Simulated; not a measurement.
System: rocksalt KF, space group Fm-3m, 2 atoms in the primitive cell, relaxed with r2SCAN; unstrained, cubic a = 5.318 Å. The cell is sheared in the xy plane (engineering strain); symmetry fixes the atoms. Points keep the names of the unstrained cell; those that the strain makes unlike carry their directions on the cubic axes x, y, z. Level of theory: PBE, built-in PAW set, no spin polarisation, no spin-orbit coupling, 8×8×8 k mesh, 420 eV cutoff, Fermi-Dirac smearing of 0.02 eV.

At 0 % the lowest conduction levels at the points plotted lie 6.26 eV (Γ), 8.23 eV (X [001]), 8.23 eV (X [100]/[010]), 9.14 eV (L [1−1−1]/[1−11]) and 9.14 eV (L [11−1]/[111]) above the valence top at Γ.

How does each level move from −5.95 % to +5.03 %?

Γ stays within 0.04 eV, X [001] stays within 0.04 eV, X [100]/[010] stays within 0.04 eV, L [1−1−1]/[1−11] rises by 0.14 eV and L [11−1]/[111] falls by 0.12 eV. Unstrained, the L points are equivalent. At −5.95 % the lowest conduction level is 9.02 eV at L [1−1−1]/[1−11] and 9.16 eV at L [11−1]/[111] above the valence top, a splitting of 0.14 eV, or 24 meV for each 1 % of strain on average. The lowest is the one at Γ, over the whole range, so among these points the gap stays direct.

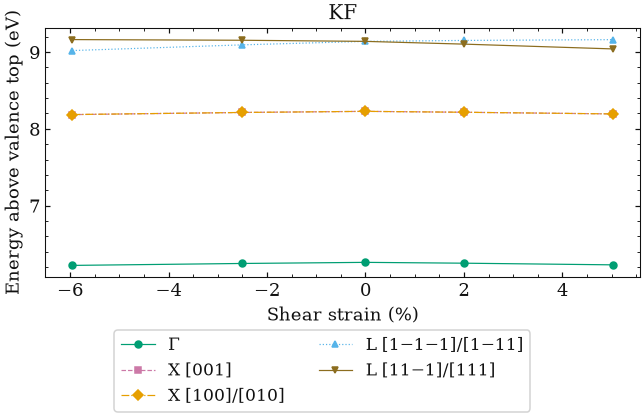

Lowest conduction level at each named k point, counted from the valence-band top at Γ.

| strain | Γ (eV) | X [001] (eV) | X [100]/[010] (eV) | L [1−1−1]/[1−11] (eV) | L [11−1]/[111] (eV) |
| --- | --- | --- | --- | --- | --- |
| −5.95 % | 6.22 | 8.18 | 8.19 | 9.02 | 9.16 |
| −2.5 % | 6.25 | 8.21 | 8.21 | 9.09 | 9.15 |
| 0 % | 6.26 | 8.23 | 8.23 | 9.14 | 9.14 |
| +2 % | 6.25 | 8.22 | 8.22 | 9.15 | 9.10 |
| +5.03 % | 6.23 | 8.19 | 8.19 | 9.16 | 9.04 |

The strain splits the threefold valence top at Γ, and levels count from its highest part. LDA, GGA and most meta-GGA functionals understate gaps.

Timing: 5 timed runs behind this (PBE single point; inputs of 2 atoms) needed 1.1 to 3.5 s of wall time each (median 2.1 s), on 2 to 4 threads (processor not recorded). The program was a development build.
